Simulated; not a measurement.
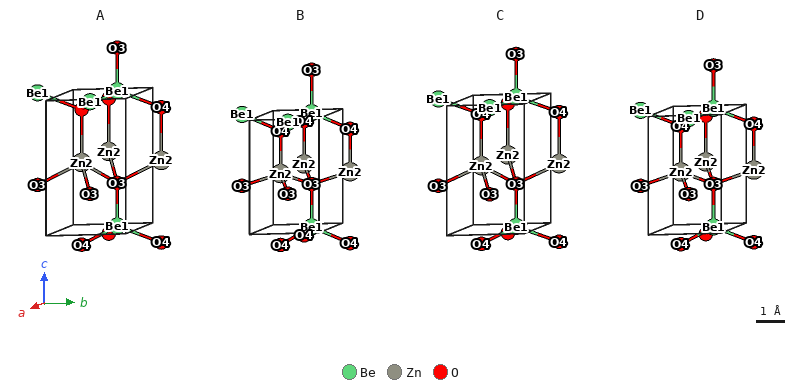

4 geometries from one relaxation of solid BeZnO₂ (a generated structure, set up in P3m1), in shuffled order. The picture is a ball-and-stick view of the cell of the calculation, seen slightly off an axis.

All numbers below come from an electronic-structure code, DFT, PBE, plane waves, PAW. (plane-wave cutoff 420 eV; k-point mesh 12 × 12 × 6; occupations fermi dirac; smearing width 0.02 eV; no spin polarisation; cell and atoms relaxed; force threshold 0.005 eV/Å)

### Order the frames from highest to lowest energy.

B, D, C, A. They are steps 0, 1, 3, 16, at +7.965 eV per cell of the calculation, +3.520 eV per cell of the calculation, +0.554 eV per cell of the calculation relative to the last. Over 13 accepted moves (16 points after the start) the energy falls by 7.965 eV per cell of the calculation. Largest force component: 13 eV/Å at the start, 0.0048 eV/Å at the end. The pressure goes from 223.08 to −0.01 GPa. The SCF was repeated 3 times at an unchanged geometry on a basis and grid sized afresh for the cell, which shifted the energy by 0.396 eV per cell of the calculation at most. The largest move relative to the cell is that of O3, 0.24 Å along −c. By element the largest moves are O 0.24 Å, Zn 0.05 Å, Be 0.04 Å. Cell: a = b 2.589 → 2.966 Å (+14.6 %), c 4.227 → 5.004 Å (+18.4 %). Volume +55.4 %. Near-neighbour distances that change, for instance: Zn2–O4 1.585 → 1.966 Å, Zn2–O3 1.585 → 1.941 Å, Be1–O4 1.585 → 1.792 Å, Be1–O3 1.585 → 1.595 Å. Bond angles that change, for instance: Zn2–O3–Zn2 109.5° → 99.6°, O3–Zn2–O3 109.5° → 99.6°, O3–Zn2–O4 109.5° → 118.1°. The space group stays P3m1 (No. 156). Cost: 47 s on 2 threads of Arm Neoverse V1, on a shared host, peak memory 0.38 GiB.
